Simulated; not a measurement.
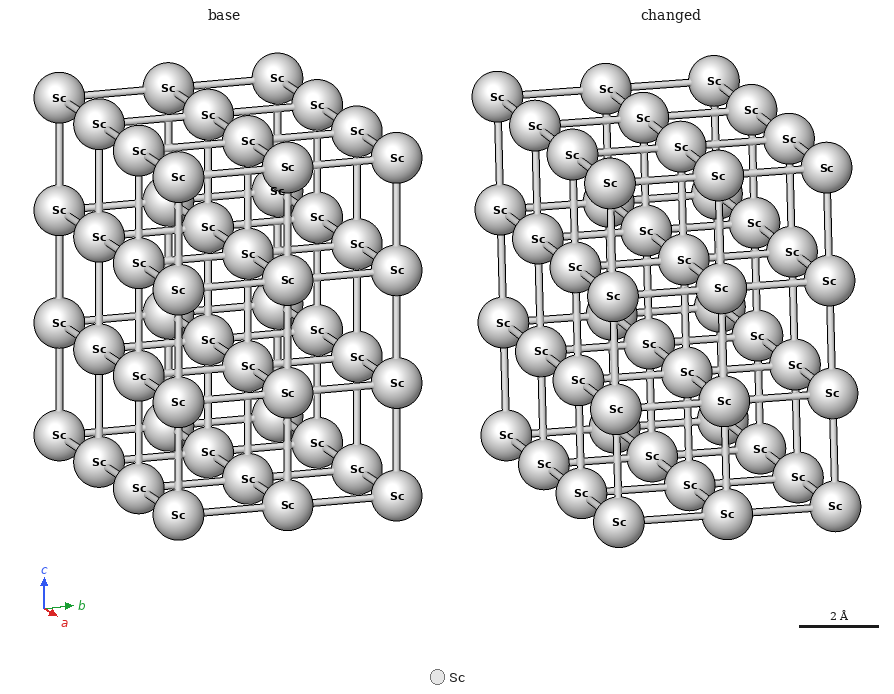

Left: solid Sc (a generated structure, set up in Pm-3m). Right: the same structure after one change, at the same scale. A ball-and-stick model of the cell of the calculation, repeated 3 × 2 × 3 with one cell outlined, seen slightly off an axis.

Theory: DFT, PBE, PAW with the program's default frozen-core files, scalar-relativistic. Set-up: plane-wave cutoff 420 eV; k-point mesh 12 × 12 × 12; occupations fermi dirac; smearing width 0.05 eV; no spin polarisation.

### What distinguishes the right structure from the left one?

The cell is strained by −4.0 % along [1 1 1] and +2.0 % across it (volume −0.1 %), the atoms keeping their fractional coordinates. No relaxation follows.

### How do the computed properties respond?

The energy falls by 11.5 meV per atom. The pressure goes from 0.0 to 0.0 GPa. The principal stresses (compression positive) are −2.3 GPa along [1 1 1] and 1.1 GPa across it. All forces vanish by symmetry. The space group (tolerance 0.01 Å) goes from Pm-3m (No. 221) to R-3m (No. 166).

Of two timed runs behind this, the shorter took 2.7 s of wall time and the longer 4.7 s, on one thread (processor not recorded). The program was a development build.
